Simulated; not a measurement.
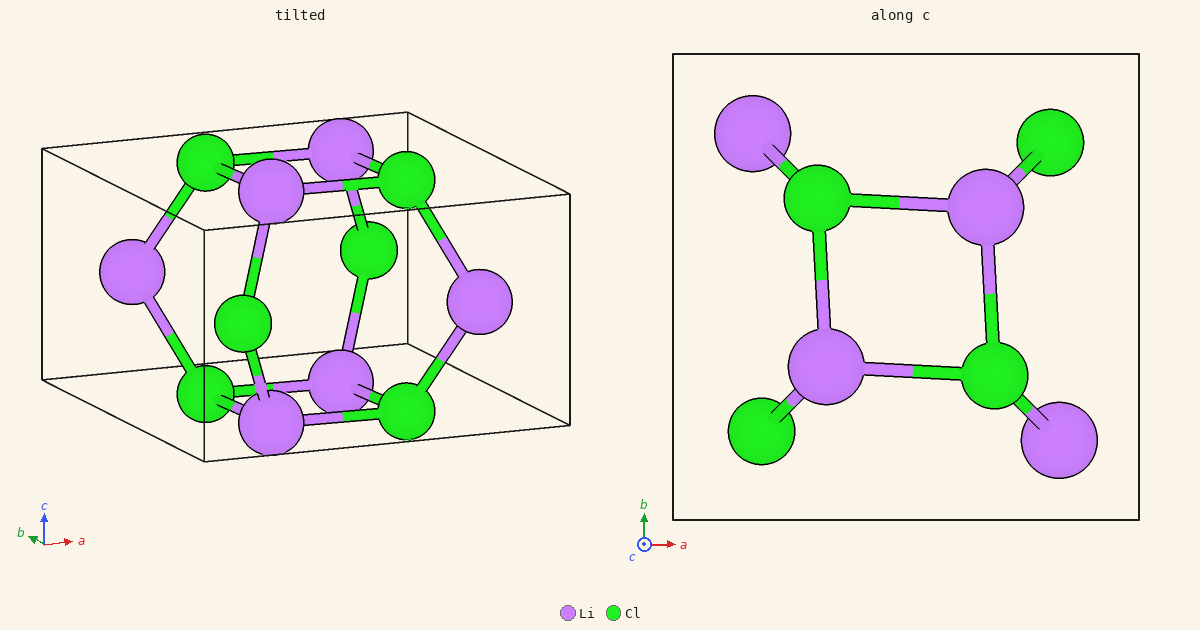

The image is a ball-and-stick drawing of a crystal, viewed slightly off an axis and along the c axis. The conventional unit cell is drawn as a box.

LiCl, space group P4_2/mnm (No. 136), a = 6.66 Å, b = 6.66 Å, c = 3.95 Å, α = 90.00°, β = 90.00°, γ = 90.00°.

Electronic-structure method: DFT PBE, scalar-relativistic, plane waves, PAW. Parameters: a cutoff energy of 420 eV, k-grid 4×4×6, no spin polarisation.

Q: What does the calculation say: metal or gapped?

A: An insulator at this level, with a gap of 5.90 eV on the k-mesh (the true edges may lie between mesh points, so the gap can be somewhat smaller).

Q: What value of the electronic dielectric constant results?

A: ε∞ averages 2.4.

Its origin is a structure type filled with these elements by a generator (whether the compound takes this form wasn't checked). Earlier steps of the study may have refined or changed the cell and positions. It was run through an electronic-structure code as a DFT input.

Run time: the PBE phonon run behind this took 5.3 min on one thread of Arm Neoverse V1, with a peak memory of 1.2 GiB. Launch command: `dft run input.yaml --threads 1 --pin off --max-ram 2560MiB --backend cpu --events-out ev --progress --plain --runs-dir out`. The host was shared, so the time is rough. The program was a development build.
